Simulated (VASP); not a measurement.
System: MoSeS, space group P-3m1 (No. 164), 6 atoms in the cell.

```xyz
6
Lattice="3.1681 0.0000 0.0000 -1.5841 2.7437 0.0000 0.0000 0.0000 12.0547" Properties=species:S:1:pos:R:3 pbc="T T T"
Mo    1.5841    0.9146    2.8952
Mo    0.0000    1.8291    9.1595
Se    1.5841    0.9146    7.4525
Se    0.0000    1.8291    4.6022
S     1.5841    0.9146   10.6897
S     0.0000    1.8291    1.3650
```

VASP 6.6.1; PBEsol with D3(BJ) dispersion, VASP PAW PBE potentials, release 64 (Mo_sv, Se, S), no spin polarisation, no spin-orbit coupling, 9×9×2 k mesh, 520 eV cutoff.

What will the band structure look like? The path is Γ–M–K–Γ–A–L–H–A|L–M|K–H.

The material is gapped. The gap along this path is 0.36 eV and indirect, from the valence-band top at Γ to the conduction-band bottom between K and Γ; the smallest direct gap is 1.68 eV, at K. At A the top valence band lies only 0.03 eV lower. The top valence level at Γ is a single band, not degenerate (spin aside). The top valence band spans 1.7 eV and the lowest conduction band 1.7 eV. The direct gaps are 2.74 eV at M, 2.09 eV at Γ and 2.11 eV at A.

The PAW data sets were made with another functional. Spin-orbit coupling is left out, which matters for Mo and Se. LDA, GGA and most meta-GGA functionals understate gaps. The cell was built from a prototype, and whether it is the stable form of this composition wasn't checked.

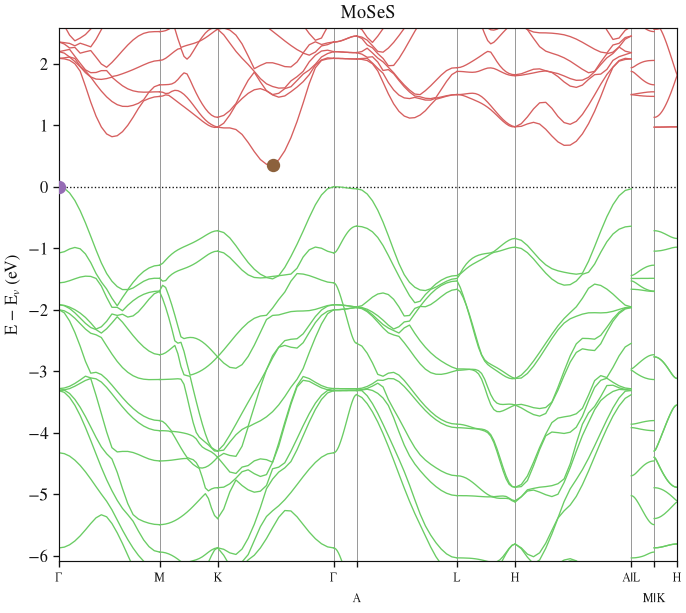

Band structure. Energies are counted from the top of the valence band.

Run time: the PBEsol+D3(BJ) band structure behind this (6 atoms in its input) needed 3.4 min on one MPI rank of Intel Xeon 6975P-C (Granite Rapids). Command: `mpirun -np 1 vasp_std > vasp.out`. The host was shared with other jobs.
